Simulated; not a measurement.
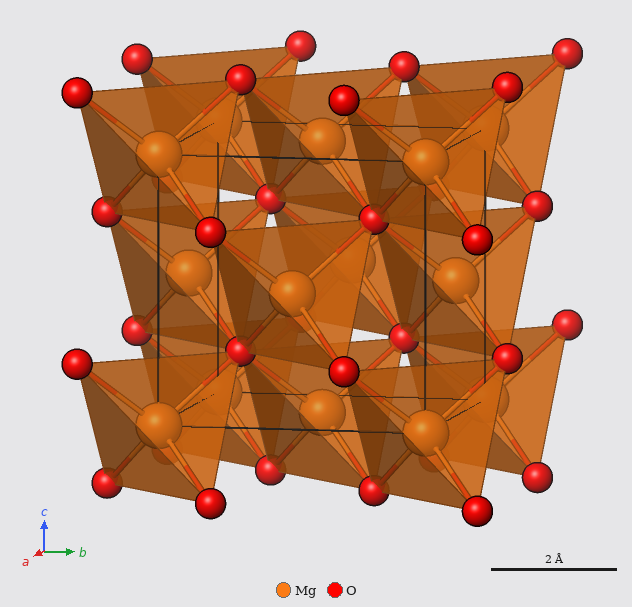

Polyhedral drawing of the structure, looking slightly off an axis. One conventional unit cell is outlined, and atoms on its boundary appear in each equivalent place. Some atoms of the next cells are drawn as well.

MgO, zinc blende (sphalerite type), space group F-43m (No. 216), a = 4.381 Å, b = 4.381 Å, c = 4.381 Å, α = 90.00°, β = 90.00°, γ = 90.00°. Starting structure: a structure type filled with these elements by a generator (whether the compound takes this form wasn't checked). The cell was then strained or its atoms displaced on purpose. It went into a calculation with the program.

This one geometry was computed with an electronic-structure code (DFT, plane waves, PAW) at three levels of theory: PBE, HSE06 and r2SCAN. It was relaxed with r2SCAN and then strained.

Question: Which level gives the highest pressure at this volume, and what does that say about its equilibrium volume?

Answer: Highest: PBE (24.0 GPa), which points to the largest equilibrium volume. Lowest, with the smallest volume: HSE06 (19.7 GPa) and r2SCAN (19.7 GPa). Levels within 0.5 GPa of each other can't be told apart.

Question: How does the band gap change with the level of theory?

Answer: PBE: a gap of 4.39 eV, indirect, though the smallest direct gap is only 3 meV larger; r2SCAN: a gap of 5.11 eV, indirect, though the smallest direct gap is only 3 meV larger; HSE06: a gap of 6.08 eV, indirect, though the smallest direct gap is only 1 meV larger.

Question: Collect the results in a table.

Answer:
| level | cutoff (eV) | k-mesh of the run's cell | gap (eV) | pressure (GPa) |
| --- | --- | --- | --- | --- |
| PBE | 420 | 10×10×10 | 4.39 | 24.0 |
| HSE06 | 420 | 6×6×6 | 6.08 | 19.7 |
| r2SCAN | 500 | 10×10×10 | 5.11 | 19.7 |

Gaps are taken on the k-mesh, the band path or extra points of each run.

Wall time of the runs with 2 atoms in the input: PBE single point, 1.4 s; r2SCAN single point, 2.4 s; HSE06 single point, 29 s. They ran on 2 threads (processor not recorded). Launch command: `dft run input.yaml --threads 2 --pin off --max-ram 2211MiB --backend cpu --events-out ev --progress --plain --runs-dir out`. Each time covers all that its run computed. The program was a development build.
